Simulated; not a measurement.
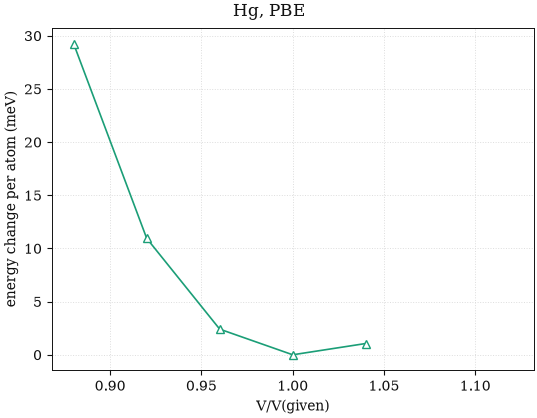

The picture above shows the energy change per atom against V/V(given) for Hg, space group R-3m (No. 166).

Cell as given: a = 3.108 Å, b = 3.108 Å, c = 3.108 Å, α = 83.94°, β = 83.94°, γ = 83.94°; 1 atom.

Method: plane-wave DFT, scalar-relativistic PAW made under PBE with cores redone for the functional, no dispersion; the given relaxed cell is scaled uniformly, energy at zero smearing counts from the unscaled cell, pressure at the given Fermi-Dirac smearing is positive in compression. Level: PBE, no spin polarisation.

- wave cutoff: 420 eV
- smearing width: 0.1 eV
- k mesh: 17×17×17

V(given) is 29.55 Å³/atom.

The points at V/V(given) 1.08 and 1.12 are left out of the plot. What values does the calculation give there?

```csv
V/V(given),energy change per atom (meV)
1.08,4.39
1.12,9.55
```

Note: bonds stretch with the cell, so the curve is stiffer than the relaxed crystal; no dispersion: the cell expands far past the measured one.

Cost: 7 timed runs behind this (PBE equation of state) took 9.3 to 15 s of wall time each (median 12 s), on one thread (processor not recorded). The program was a development build.
